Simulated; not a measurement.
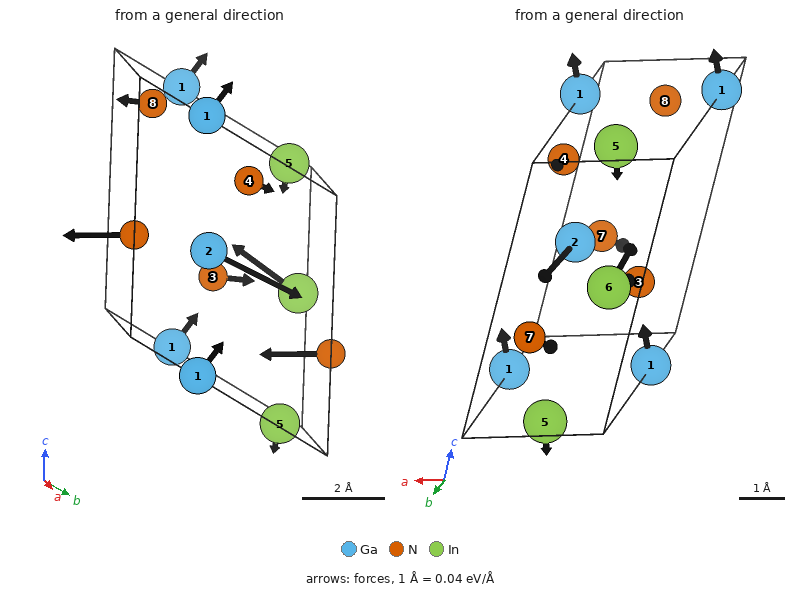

Structure drawing (spheres-only), viewed from two general directions. Lines trace the edges of the cell (the run's own, in a reduced setting). The arrows are the computed forces on the atoms.

System: InGaN2. Level of theory: DFT, PBE with spin-orbit coupling, plane waves, PAW. Settings were a kinetic-energy cutoff of 420 eV, k-points about 0.25 Å⁻¹ apart, Fermi-Dirac smearing of 0.02 eV, no moments seeded, so the run stays non-magnetic, spinor wavefunctions.

> Do the forces show a relaxed structure?

No. The atoms still feel forces of up to about 0.089 eV/Å, above a usual threshold of 0.01 to 0.03 eV/Å.

> Which atom feels the largest force?

Ga2, about 0.089 eV/Å.

Its origin is a structure type filled with these elements by a generator (whether the compound takes this form wasn't checked). Earlier steps of the study may have refined or changed the cell and positions. It went into a calculation with the program.

Time and hardware: the run behind this (8 atoms in its input) took 42 s (wall time) on 4 threads of AMD EPYC 9B45 (Zen 5), with a peak memory of 2.3 GiB. The host was shared with other jobs. The program was a development build.
